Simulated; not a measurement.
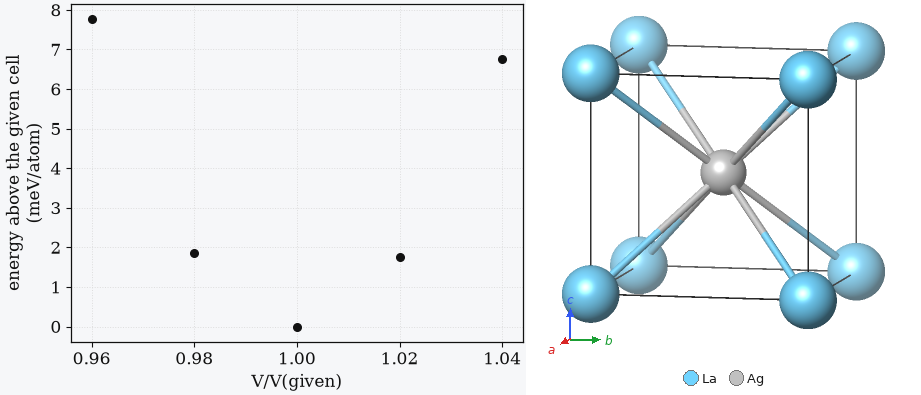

The picture above shows the energy above the given cell against V/V(given) for LaAg, space group Pm-3m (No. 221) (cell built by us, not taken from a database). The conventional cell is drawn beside the plot.

Starting cell:
```
CELL_PARAMETERS angstrom
3.79210 0.00000 0.00000
0.00000 3.79210 0.00000
0.00000 0.00000 3.79210
ATOMIC_POSITIONS crystal
La 0.00000 0.00000 0.00000
Ag 0.50000 0.50000 0.50000
```

How it was computed, with an electronic-structure code: plane-wave density functional theory, PAW datasets, Gaussian smearing 0.05 eV: equation of state, the given zero-pressure cell scaled in volume with shape and atoms relaxed (as far as symmetry leaves them free). Level: RPBE with D4, no spin polarisation. The state reached is without moments.

exact exchange fraction 0; fraction rule fixed; exchange screening 0 1/Å; wave cutoff 420 eV; k mesh 8×8×8.

V(given) is 27.27 Å³/atom.

> Where does the curve of the energy above the given cell have its lowest point?

The lowest computed point is at V/V(given) 1.00 (0.00 meV/atom), and no other minimum shows among the points.

> What does the calculation give for the bulk modulus?

53.1 GPa.

Caveats: no spin-orbit coupling, which matters for these elements.

The computed values:

```tsv
V/V(given)	energy above the given cell (meV/atom)
0.96	7.76
0.98	1.87
1.00	0.00
1.02	1.75
1.04	6.77
```

Cost: 5 of the runs behind this (inputs of 2 atoms) took 0.81 to 0.85 s of wall time each (median 0.83 s), on 4 threads of Arm Neoverse V1. Launch command: `dft run input.yaml --threads 4 --pin off --max-ram 6144MiB --backend cpu --events-out ev --progress --plain --runs-dir out`. The hosts were shared, so the times are rough. The program was a development build.
